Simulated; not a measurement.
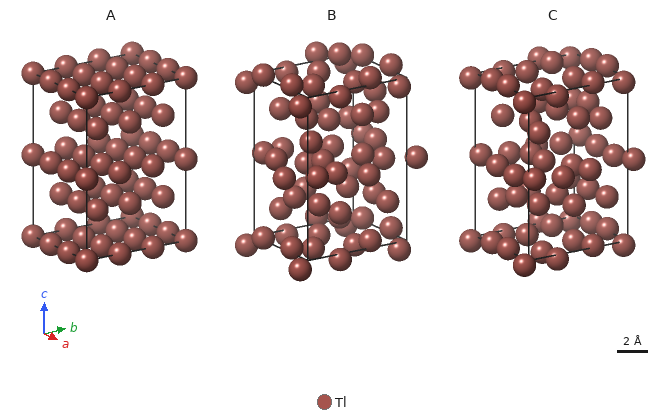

First-principles dynamics of a 36-atom cell of Tl, 1.12 ps long. The cell was cut from the hcp crystal. 3 frames in shuffled order; frame A is the first. Style: spheres-only. Shown: the simulation cell, slightly off an axis. Atoms are followed out of the cell.

Theory: DFT PBEsol, scalar-relativistic, plane waves, PAW. Settings: plane-wave cutoff 420 eV; k-point mesh 1 × 1 × 1; Fermi-Dirac smearing 0.1 eV; low-accuracy preset; Langevin thermostat (NVT); set temperature 900 K; time step 4.5 fs; friction 0.02 per fs.

Put the frames in order of time.

A, C, B, at 0 fs, 212 fs, 1.12 ps; the root-mean-square distance from the start grows as 0.00, 0.43, 0.85 Å. Root-mean-square distances from the starting positions over the second half, with the common drift of all atoms taken out: Tl 0.77 Å. The potential energy sinks well below that of the force-free first frame, so the starting arrangement isn't stable at these settings: the atoms shift into a lower-energy one. With so coarse a k-point mesh for this cell that can be an artefact of the sampling.

Limits of the set-up: the k-point mesh is coarse for a cell with partly filled bands; the program's low-accuracy preset was used.

The run took 13 min on 4 threads of Intel(R) Xeon(R) 6975P-C (Granite Rapids), with other jobs on the host, peak memory 1.4 GiB.
